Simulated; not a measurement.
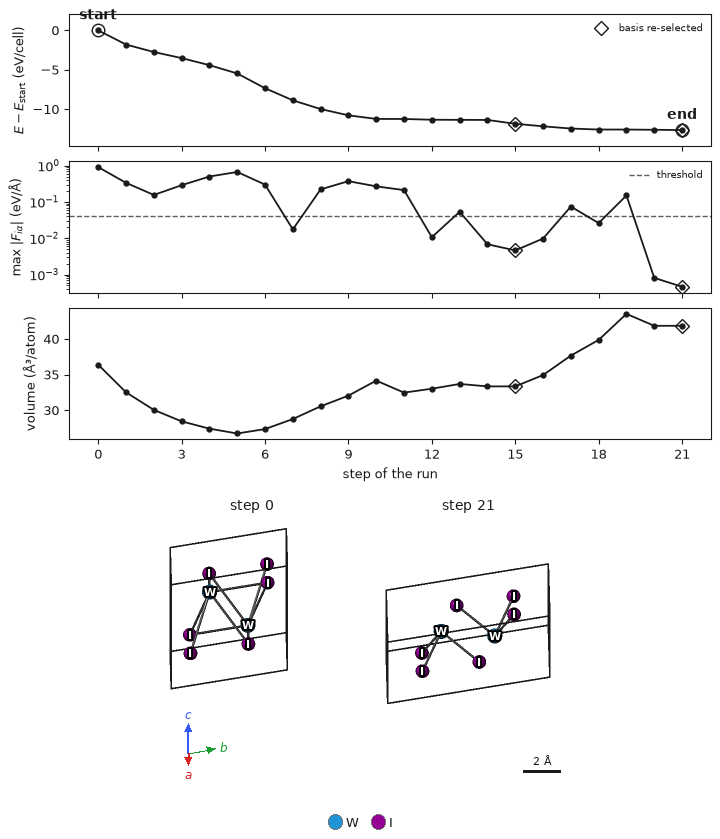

First and last geometry of a relaxation of a crystal of WI3 (built on the Ni3Sn (D0_19)_194 type) (coarse preliminary run), with the history of the run. The picture is a ball-and-stick view of the cell of the calculation, seen from a free direction.

Case: Ni3Sn (D0_19) type (P6_3/mmc, No. 194).

All numbers below come from DFT PBE, scalar-relativistic, plane waves, PAW.

The input:
```yaml
crystal:
  lattice:
    - [7.4820515814, 0.0, 0.0]
    - [-3.7410257907, 6.4796467419, 0.0]
    - [0.0, 0.0, 6.0055008171]
  atoms:
    - { symbol: W, position: [0.3333333333, 0.6666666667, 0.25] }
    - { symbol: W, position: [0.6666666667, 0.3333333333, 0.75] }
    - { symbol: I, position: [0.833, 0.666, 0.25] }
    - { symbol: I, position: [0.167, 0.833, 0.75] }
    - { symbol: I, position: [0.334, 0.167, 0.25] }
    - { symbol: I, position: [0.167, 0.334, 0.75] }
    - { symbol: I, position: [0.833, 0.167, 0.25] }
    - { symbol: I, position: [0.666, 0.833, 0.75] }
basis:
  ecutwfc: 420
kpoints:
  mp_grid: { grid: [3, 3, 4] }
hamiltonian:
  xc: pbe
scf:
  occupations: { method: gaussian, width: 0.1 }
  lower_state_search: "off"
output:
  forces: true
  stress: true
  eigenvalues: true
relax:
  adjacent_minimum: "off"
  f_tol: 0.04
  max_steps: 70
  cell: { stress_tol: 0.4 }
```

Run as
```bash
dft run input.yaml --threads 1 --pin off --max-ram 2560MiB --backend cpu --events-out ev --progress --plain --runs-dir out
```

> Read the history and describe the run.

It converged. The largest moves relative to the cell, 0.89 Å, are those of I3, I4, I5, I6, I7 and I8. I3 goes along [−1 −2 0]. W stays in place. Cell: a = b 7.482 → 10.449 Å (+39.7 %), c 6.006 → 3.541 Å (−41.0 %). Volume +15.0 %. Some distances before and after: I3–I3 6.006 → 3.541 Å, W1–I3 3.741 → 5.301 Å, W1–I4 3.696 → 2.759 Å. Bond angles that change, for instance: I4–W1–I4 108.7° → 79.8°, W1–I4–W1 108.7° → 79.8°, I4–W1–I6 60.7° → 83.2°. The space group stays P6_3/mmc (No. 194). After 19 accepted moves (21 points after the start) the energy has fallen by 12.632 eV per cell of the calculation. The largest force component goes from 0.91 to 0.00046 eV/Å. Pressure: −7.05 GPa at the start and 0.28 GPa at the end. At 2 points the geometry stayed and the basis and grid were re-selected for the new cell (energy shift of 0.485 eV per cell of the calculation at most each time).

Timing: the PBE cell relaxation behind this (8 atoms in its input) took 6.2 min of wall time on one thread of Arm Neoverse V2, with a peak memory of 0.62 GiB. The host was shared with other jobs. The program was a development build.
